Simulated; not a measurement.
# Run report: Zn26Mg22O48, geometry relaxation (part 3 of 3)

The same run, continued: Zn26Mg22O48 (96 atoms in the cell); DFT, PBEsol, PAW, plane waves; cutoff 420 eV, 1×1×1 k-mesh, Fermi–Dirac smearing of 0.01 eV. The structure was built on a prototype by a generator; it need not be a known phase.

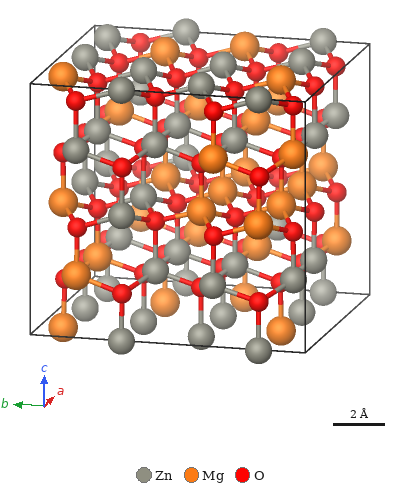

*The starting structure (ball-and-stick view of the cell of the calculation, seen at an oblique angle).*

## Output, continued
```
    - { symbol: O, position: [0.1666175732012053, 0.9165737839730929, 0.6908053964556878] }
    - { symbol: O, position: [0.8319203412115315, 0.41595679956678083, 0.19208260791044326] }
    - { symbol: O, position: [0.8321681166641318, 0.4159960613948116, 0.6916941045959912] }
    - { symbol: O, position: [0.6674330473797211, 0.6662152481640512, 0.19121176532503675] }
    - { symbol: O, position: [0.6673656499198546, 0.6681626910329738, 0.6896318504522053] }
    - { symbol: O, position: [0.5012521503707724, 0.916595993772034, 0.18855418116147754] }
    - { symbol: O, position: [0.49802185009066646, 0.9178209393738941, 0.6891194534579994] }
    - { symbol: O, position: [0.8334961757649507, 0.9148469216225648, 0.18837843316674896] }
    - { symbol: O, position: [0.8340289774475815, 0.9174352961620783, 0.6896212348470462] }
    - { symbol: O, position: [0.1667174984519841, 0.08067951248802176, 0.4433921426340546] }
    - { symbol: O, position: [0.1680735940045749, 0.08318282125444115, 0.9389933254072973] }
    - { symbol: O, position: [0.9995051094977077, 0.33291766626409885, 0.44326799828827307] }
    - { symbol: O, position: [0.0004551740583361375, 0.3328676644527586, 0.9390019892357295] }
    - { symbol: O, position: [0.49916357956602636, 0.08338868553632274, 0.43950278345948796] }
    - { symbol: O, position: [0.49914678426360237, 0.08401690200643695, 0.9394141767729662] }
    - { symbol: O, position: [0.33217732062229793, 0.3330834193346195, 0.4404801836568866] }
    - { symbol: O, position: [0.33285585096388315, 0.3339698702034882, 0.9396210653007427] }
    - { symbol: O, position: [0.16593070010392674, 0.5852547573861199, 0.4386929109737966] }
    - { symbol: O, position: [0.16551757459721647, 0.58287368551662, 0.9387030413301325] }
    - { symbol: O, position: [-0.00044397716579982436, 0.8330794110259789, 0.43750855207147427] }
    - { symbol: O, position: [0.9993248051124098, 0.8327186253796407, 0.9409743259038056] }
    - { symbol: O, position: [0.8331189328713504, 0.08324933295773805, 0.435667883822119] }
    - { symbol: O, position: [0.8343583213111972, 0.08422273505407707, 0.9417805200833149] }
    - { symbol: O, position: [0.6655075016668826, 0.3319337328198907, 0.44092122709628184] }
    - { symbol: O, position: [0.6665893581004622, 0.33376995529169556, 0.9417633038765323] }
    - { symbol: O, position: [0.4999442864178159, 0.5835910830356339, 0.4399577560086985] }
    - { symbol: O, position: [0.5004519816464296, 0.5833418253850678, 0.9392964514202539] }
    - { symbol: O, position: [0.3330438804185305, 0.8331007712862167, 0.4369288554441798] }
    - { symbol: O, position: [0.33333647788583937, 0.8334728630171928, 0.9418211678449516] }
    - { symbol: O, position: [0.8312807897673482, 0.5827345876073128, 0.4412077573258783] }
    - { symbol: O, position: [0.8308237300374526, 0.5817793442029711, 0.9409332279525888] }
    - { symbol: O, position: [0.6664022377916973, 0.8348665925869375, 0.44130148522927576] }
    - { symbol: O, position: [0.6662003680087354, 0.8329589807774324, 0.9367952351890592] }
--- Löwdin populations: 96 sites ---
  site symbol       q [e]
     0     Zn     10.5930
     1     Zn     10.5918
     2     Zn     10.5871
     3     Zn     10.5888
     4     Zn     10.5872
     5     Zn     10.5896
     6     Zn     10.5850
     7     Zn     10.5839
     8     Zn     10.5872
     9     Zn     10.5903
    10     Zn     10.5882
    11     Zn     10.5889
    12     Zn     10.5858
    13     Zn     10.5879
    14     Zn     10.5900
    15     Zn     10.5839
    16     Zn     10.5901
    17     Zn     10.5890
    18     Zn     10.5880
    19     Zn     10.5866
    20     Zn     10.5861
    21     Zn     10.5835
    22     Zn     10.5869
    23     Zn     10.5857
    24     Zn     10.5897
    25     Zn     10.5869
    26     Mg      8.4635
    27     Mg      8.4659
    28     Mg      8.4624
    29     Mg      8.4610
    30     Mg      8.4649
    31     Mg      8.4653
    32     Mg      8.4598
    33     Mg      8.4639
    34     Mg      8.4667
    35     Mg      8.4596
    36     Mg      8.4669
    37     Mg      8.4646
    38     Mg      8.4589
    39     Mg      8.4631
    40     Mg      8.4653
    41     Mg      8.4659
    42     Mg      8.4619
    43     Mg      8.4615
    44     Mg      8.4711
    45     Mg      8.4637
    46     Mg      8.4635
    47     Mg      8.4613
    48      O      7.2753
    49      O      7.3468
    50      O      7.2748
    51      O      7.3072
    52      O      7.2418
    53      O      7.3086
    54      O      7.3146
    55      O      7.2753
    56      O      7.3152
    57      O      7.3090
    58      O      7.2769
    59      O      7.3097
    60      O      7.2775
    61      O      7.2405
    62      O      7.3471
    63      O      7.3113
    64      O      7.3485
    65      O      7.3846
    66      O      7.3086
    67      O      7.3463
    68      O      7.2781
    69      O      7.2770
    70      O      7.3155
    71      O      7.2746
    72      O      7.3492
    73      O      7.3493
    74      O      7.3488
    75      O      7.3104
    76      O      7.3147
    77      O      7.2756
    78      O      7.3517
    79      O      7.2766
    80      O      7.2763
    81      O      7.2405
    82      O      7.3109
    83      O      7.2769
    84      O      7.3496
    85      O      7.2392
    86      O      7.3837
    87      O      7.3092
    88      O      7.3128
    89      O      7.2762
    90      O      7.3114
    91      O      7.2746
    92      O      7.3469
    93      O      7.3457
    94      O      7.2776
    95      O      7.3121
  spilling = 0.009553 (of n_electrons = 820.000000)
```

This output came from the following input.

## Input file
```yaml
crystal:
  lattice:
    - [9.786993, 0.000000, 0.000000]
    - [0.000000, 11.301046, 0.000000]
    - [0.000000, 0.000000, 10.258311]
  atoms:
    - { symbol: Zn, position: [0.167385, 0.081850, 0.246553] }
    - { symbol: Zn, position: [0.998196, 0.335923, 0.244704] }
    - { symbol: Zn, position: [0.499427, 0.086269, 0.246487] }
    - { symbol: Zn, position: [0.503766, 0.083535, 0.744010] }
    - { symbol: Zn, position: [0.329651, 0.333288, 0.249082] }
    - { symbol: Zn, position: [0.331584, 0.335402, 0.746184] }
    - { symbol: Zn, position: [0.165863, 0.582754, 0.245968] }
    - { symbol: Zn, position: [0.166747, 0.586471, 0.748292] }
    - { symbol: Zn, position: [0.999002, 0.833639, 0.746760] }
    - { symbol: Zn, position: [0.831377, 0.084379, 0.746786] }
    - { symbol: Zn, position: [0.502544, 0.582772, 0.243375] }
    - { symbol: Zn, position: [0.498328, 0.581271, 0.748815] }
    - { symbol: Zn, position: [0.335215, 0.833882, 0.745510] }
    - { symbol: Zn, position: [0.665332, 0.832611, 0.245915] }
    - { symbol: Zn, position: [0.999003, 0.169121, 0.996930] }
    - { symbol: Zn, position: [0.168325, 0.417317, 0.996074] }
    - { symbol: Zn, position: [0.999054, 0.667292, 0.498433] }
    - { symbol: Zn, position: [0.998531, 0.667924, 0.998513] }
    - { symbol: Zn, position: [0.661179, 0.167792, 0.995979] }
    - { symbol: Zn, position: [0.500237, 0.415493, 0.001214] }
    - { symbol: Zn, position: [0.332506, 0.666239, 0.496858] }
    - { symbol: Zn, position: [0.333021, 0.665506, 0.999225] }
    - { symbol: Zn, position: [0.504482, 0.919593, 0.497609] }
    - { symbol: Zn, position: [0.499012, 0.917262, 0.995369] }
    - { symbol: Zn, position: [0.836012, 0.915976, 0.494057] }
    - { symbol: Zn, position: [0.835441, 0.915852, 0.995756] }
    - { symbol: Mg, position: [0.167568, 0.082730, 0.746650] }
    - { symbol: Mg, position: [0.997847, 0.334252, 0.749114] }
    - { symbol: Mg, position: [0.000515, 0.832048, 0.248531] }
    - { symbol: Mg, position: [0.836154, 0.081847, 0.246906] }
    - { symbol: Mg, position: [0.666630, 0.331693, 0.245732] }
    - { symbol: Mg, position: [0.668692, 0.336396, 0.745091] }
    - { symbol: Mg, position: [0.333763, 0.832722, 0.244776] }
    - { symbol: Mg, position: [0.832325, 0.583294, 0.245565] }
    - { symbol: Mg, position: [0.831713, 0.582096, 0.749004] }
    - { symbol: Mg, position: [0.667646, 0.832604, 0.748924] }
    - { symbol: Mg, position: [0.998033, 0.169359, 0.498227] }
    - { symbol: Mg, position: [0.334630, 0.165834, 0.499565] }
    - { symbol: Mg, position: [0.331549, 0.165615, 0.998759] }
    - { symbol: Mg, position: [0.164867, 0.415789, 0.495996] }
    - { symbol: Mg, position: [0.667842, 0.168372, 0.499580] }
    - { symbol: Mg, position: [0.498807, 0.417212, 0.499049] }
    - { symbol: Mg, position: [0.167629, 0.918568, 0.494692] }
    - { symbol: Mg, position: [0.162801, 0.918322, 0.996812] }
    - { symbol: Mg, position: [0.835443, 0.412986, 0.497300] }
    - { symbol: Mg, position: [0.832355, 0.415453, 0.997877] }
    - { symbol: Mg, position: [0.667000, 0.663568, 0.498103] }
    - { symbol: Mg, position: [0.664307, 0.665734, 0.998476] }
    - { symbol: O, position: [0.002163, 0.169246, 0.190222] }
    - { symbol: O, position: [0.003694, 0.167050, 0.688798] }
    - { symbol: O, position: [0.331848, 0.167629, 0.191402] }
    - { symbol: O, position: [0.336650, 0.164265, 0.687722] }
    - { symbol: O, position: [0.168801, 0.418391, 0.191576] }
    - { symbol: O, position: [0.165611, 0.417063, 0.687644] }
    - { symbol: O, position: [0.995012, 0.664735, 0.188564] }
    - { symbol: O, position: [0.998560, 0.665133, 0.690829] }
    - { symbol: O, position: [0.664146, 0.165962, 0.190870] }
    - { symbol: O, position: [0.662993, 0.166469, 0.692708] }
    - { symbol: O, position: [0.500830, 0.417234, 0.192633] }
    - { symbol: O, position: [0.501838, 0.419107, 0.689785] }
    - { symbol: O, position: [0.334191, 0.664733, 0.190398] }
    - { symbol: O, position: [0.330571, 0.664181, 0.692541] }
    - { symbol: O, position: [0.164801, 0.911775, 0.190360] }
    - { symbol: O, position: [0.167165, 0.919240, 0.692976] }
    - { symbol: O, position: [0.834201, 0.414767, 0.192781] }
    - { symbol: O, position: [0.832750, 0.414731, 0.694818] }
    - { symbol: O, position: [0.665131, 0.667038, 0.189352] }
    - { symbol: O, position: [0.666336, 0.664971, 0.691592] }
    - { symbol: O, position: [0.499767, 0.917984, 0.191657] }
    - { symbol: O, position: [0.502992, 0.919652, 0.692353] }
    - { symbol: O, position: [0.831903, 0.915158, 0.191329] }
    - { symbol: O, position: [0.830367, 0.917398, 0.690944] }
    - { symbol: O, position: [0.164738, 0.082455, 0.438672] }
    - { symbol: O, position: [0.168136, 0.083110, 0.940494] }
    - { symbol: O, position: [0.997839, 0.331669, 0.441888] }
    - { symbol: O, position: [0.001957, 0.332714, 0.938416] }
    - { symbol: O, position: [0.499300, 0.083097, 0.439761] }
    - { symbol: O, position: [0.501449, 0.083301, 0.940487] }
    - { symbol: O, position: [0.332871, 0.331646, 0.438907] }
    - { symbol: O, position: [0.335583, 0.335309, 0.941526] }
    - { symbol: O, position: [0.167368, 0.583825, 0.443849] }
    - { symbol: O, position: [0.164396, 0.583417, 0.939785] }
    - { symbol: O, position: [0.001359, 0.828768, 0.439149] }
    - { symbol: O, position: [0.998235, 0.833380, 0.943913] }
    - { symbol: O, position: [0.832696, 0.080788, 0.440272] }
    - { symbol: O, position: [0.833674, 0.085233, 0.941925] }
    - { symbol: O, position: [0.663720, 0.332850, 0.439501] }
    - { symbol: O, position: [0.666388, 0.334374, 0.942270] }
    - { symbol: O, position: [0.497503, 0.582362, 0.438052] }
    - { symbol: O, position: [0.495026, 0.584274, 0.937962] }
    - { symbol: O, position: [0.333887, 0.832721, 0.436774] }
    - { symbol: O, position: [0.332912, 0.832970, 0.939640] }
    - { symbol: O, position: [0.833427, 0.583589, 0.438119] }
    - { symbol: O, position: [0.832560, 0.582867, 0.939736] }
    - { symbol: O, position: [0.667622, 0.833936, 0.441977] }
    - { symbol: O, position: [0.665440, 0.832628, 0.940173] }
  symmetry: { detect: false }
kpoints:
  mp_grid: { grid: [1, 1, 1], shift: [0.25, 0.25, 0.25] }
hamiltonian:
  xc: pbesol
scf:
  occupations: { method: fermi_dirac, width: 0.01 }
relax:
  f_tol: 0.03
  max_steps: 80
  escape_saddle: false
  adjacent_minimum: "off"
  cell: { fix: [alpha, beta, gamma] }
output:
  forces: true
  eigenvalues: true
  populations: true
```

Run as:
```bash
dft run in.yaml --threads 8 --pin off --max-ram 118750MiB --runs-dir r --events-out ev --progress --plain --backend cuda --devices 0,
```

## Results in brief

| quantity | value |
| --- | --- |
| outcome | converged |
| space group (tolerance 0.01 Å) | P1 (1) |
| electrons treated | 820 |
| free energy | −154359.9156 eV |
| Fermi energy | 7.459 eV |
| pressure | 0.00 GPa |
| largest force (length of the vector) at the end | 0.001 eV/Å |
| final cell | a = 9.753 Å, b = 11.270 Å, c = 10.329 Å, α = 90.00°, β = 90.00°, γ = 90.00° |
| hardware | 1 × NVIDIA GB300 Max-Q, 8 threads of Arm Neoverse-V2, 125 GiB of memory available, shared host |
| wall time | 12 s (CPU time 21 s) |
| peak memory | 2.2 GiB |

## Notes

The k-point mesh may be coarse for a cell of this size, so the results may not be converged.
